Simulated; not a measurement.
System: LiH, space group F-43m (No. 216) (cell built by us, not taken from a database).

Input of the run:
```
crystal:
  lattice:
    - [0.0, 2.1438522207, 2.1438522207]
    - [2.1438522207, 0.0, 2.1438522207]
    - [2.1438522207, 2.1438522207, 0.0]
  atoms:
    - { symbol: Li, position: [0.0, 0.0, 0.0] }
    - { symbol: H, position: [0.25, 0.25, 0.25] }
basis:
  ecutwfc: 420
kpoints:
  mp_grid: { grid: [12, 12, 12] }
hamiltonian:
  xc: pbe
scf:
  occupations: { method: fixed }
output:
  forces: true
  stress: true
  eigenvalues: true
  polarization: {}
elastic:
  mode: relaxed_ion
  stencil: two_point
```

Run as:
```bash
dft run input.yaml --threads 1 --pin off --max-ram 2048MiB --backend cpu --events-out ev --progress --plain --runs-dir out
```

How it was computed, with an electronic-structure code: proper piezoelectric stress tensor of an insulator from Berry phases at small strains, Voigt columns xx yy zz yz xz xy, Cartesian axes of the cell vectors; plane waves with PAW datasets, Γ-centred k mesh. Level: PBE, no spin polarisation.

wave cutoff 420 eV; k mesh 12×12×12; occupations fixed; pressure 0 GPa; ions relaxed; strain amplitude 0.002.

Describe the result: the piezoelectric tensor e in Voigt notation.

The largest components, equal in size at 0.372 C/m², are e14, e25 and e36. Three components exceed 1 % of the largest: e14 = 0.372, e25 = 0.372, e36 = 0.372 C/m².

|  | xx | yy | zz | yz | xz | xy |
| --- | --- | --- | --- | --- | --- | --- |
| x | 0.000 | 0.000 | 0.000 | 0.372 | 0.000 | 0.000 |
| y | 0.000 | 0.000 | 0.000 | 0.000 | 0.372 | 0.000 |
| z | 0.000 | 0.000 | 0.000 | 0.000 | 0.000 | 0.372 |

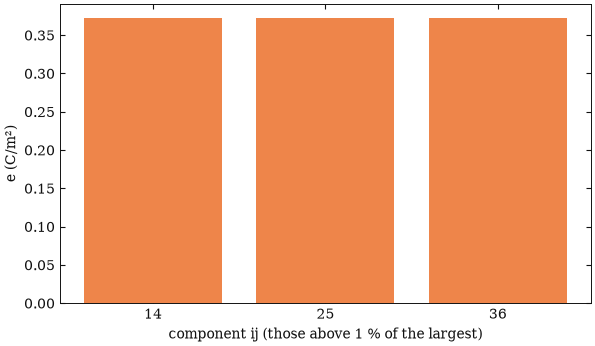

Time and hardware: the PBE elastic-constant run behind this (2 atoms in its input) needed 36 s (wall time) on one thread of Arm Neoverse V2, with a peak memory of 0.34 GiB. The host was shared with other jobs. The program was a development build.
